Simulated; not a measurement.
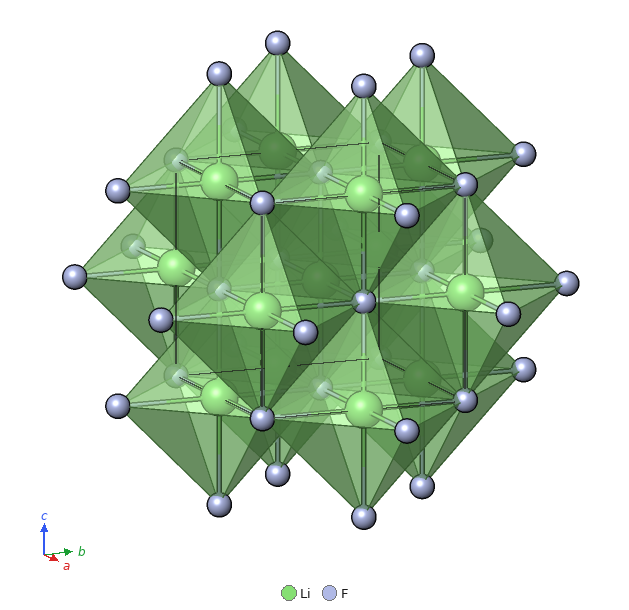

An orthographic polyhedral view of the structure, slightly off an axis. The conventional unit cell is outlined; an atom on or near a face, edge or corner is repeated at each equivalent position. Some neighbours outside the box are added.

LiF, rock salt (NaCl type), space group Fm-3m (No. 225), a = 4.068 Å, b = 4.068 Å, c = 4.068 Å, α = 90.00°, β = 90.00°, γ = 90.00°. The starting point was a structure type filled with these elements by a generator (whether the compound takes this form wasn't checked). Earlier steps of the study may have refined or changed the cell and positions. An electronic-structure calculation with the program was run on it.

This one geometry was computed with an electronic-structure code (DFT, plane waves, PAW) at three levels of theory: PBE, r2SCAN and LDA.

Q: Which level gives the highest pressure at this volume, and what does that say about its equilibrium volume?

A: Highest: PBE (0.0 GPa), which points to the largest equilibrium volume. Lowest, with the smallest volume: LDA (-8.1 GPa). Levels within 0.5 GPa of each other can't be told apart.

Q: How does the band gap change with the level of theory?

A: LDA: a gap of 8.58 eV, direct; PBE: a gap of 8.83 eV, direct; r2SCAN: a gap of 9.79 eV, direct.

Q: Collect the results in a table.

A:
| level | cutoff (eV) | k-mesh of the run's cell | gap (eV) | pressure (GPa) |
| --- | --- | --- | --- | --- |
| PBE | 420 | 10×10×10 | 8.83 | 0.0 |
| r2SCAN | 500 | 10×10×10 | 9.79 | -4.0 |
| LDA | 420 | 10×10×10 | 8.58 | -8.1 |

Gaps are taken on the k-mesh, the band path or extra points of each run.

Wall times with 2 atoms in the input: LDA single point, 7.2 s; PBE single point, 7.2 s; r2SCAN single point, 9.7 s. They ran on one thread of Arm Neoverse V2. Launch command: `dft run input.yaml --threads 1 --pin off --max-ram 2560MiB --backend cpu --events-out ev --progress --plain --runs-dir out`. Each time covers all that its run computed. The hosts were shared, so the times are rough. The program was a development build.
